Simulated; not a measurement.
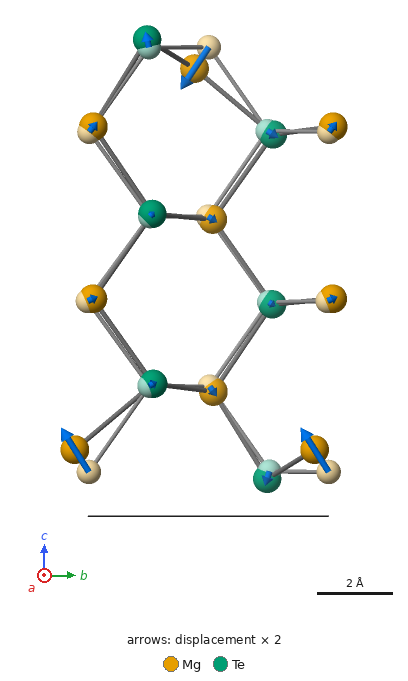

A relaxation of a slab of composition Mg₆Te₆. The starting structure is drawn faded, the final one solid; blue arrows show the displacements, magnified 2 times.

The picture is a ball-and-stick view of the cell of the calculation, outlined in the plane, without the vacuum, seen along the a axis.

These are results of DFT, PBEsol, PAW, plane waves, not measurements.

Input
```yaml
crystal:
  lattice:
    - [3.219405, -3.219405, 0.000000]
    - [0.000000, 0.000000, 6.438809]
    - [-17.240900, -17.240900, 0.000000]
  atoms:
    - { symbol: Mg, position: [0.000348, 0.003883, 0.640309] }
    - { symbol: Mg, position: [0.992728, 0.001567, 0.265789] }
    - { symbol: Mg, position: [0.999247, 0.997245, 0.454081] }
    - { symbol: Mg, position: [0.494469, 0.498818, 0.546935] }
    - { symbol: Mg, position: [0.505848, 0.501813, 0.733527] }
    - { symbol: Mg, position: [0.495609, 0.505532, 0.359716] }
    - { symbol: Te, position: [0.998524, 0.256666, 0.547346] }
    - { symbol: Te, position: [0.998625, 0.252092, 0.733340] }
    - { symbol: Te, position: [0.004907, 0.253740, 0.360647] }
    - { symbol: Te, position: [0.495476, 0.752742, 0.452705] }
    - { symbol: Te, position: [0.492356, 0.745965, 0.641295] }
    - { symbol: Te, position: [0.502956, 0.754762, 0.266190] }
kpoints:
  mp_grid: { grid: [6, 4, 1] }
hamiltonian:
  xc: pbesol
scf:
  occupations: { method: fermi_dirac, width: 0.01 }
relax:
  f_tol: 0.03
  max_steps: 80
  escape_saddle: false
  adjacent_minimum: "off"
output:
  forces: true
  eigenvalues: true
  populations: true
```

Command:
```bash
dft run in.yaml --threads 8 --pin off --max-ram 118750MiB --runs-dir r --events-out ev --progress --plain --backend cuda --devices 0, --max-vram 170GiB
```

Question: What did the optimiser do to the structure, and how much energy did it gain?

Answer: The atom that moves furthest relative to the structure's centre is Mg2 (0.71 Å at 32° to the normal (+c side)). By element the largest moves are Mg 0.71 Å, Te 0.22 Å. The lattice vectors keep their values. Some distances before and after: Mg2–Te12 2.815 → 2.724 Å, Mg2–Te9 2.826 → 2.749 Å, Mg6–Te10 2.770 → 2.827 Å, Mg4–Te7 2.744 → 2.800 Å. Bond angles that change, for instance: Mg1–Te8–Mg5 109.8° → 90.0°, Mg1–Te8–Mg5 109.2° → 90.1°, Mg4–Te11–Mg5 110.4° → 94.7°. The energy falls by 0.763 eV per cell of the calculation in 5 geometry steps. The largest force component goes from 0.75 to 0.017 eV/Å.

Time and hardware: the run behind this (12 atoms in its input, 2 SCF iterations) took 4.4 s (wall time) on one NVIDIA GB200 GPU, with 8 threads of Arm Neoverse V2. The host was shared with other jobs. The program was a development build.
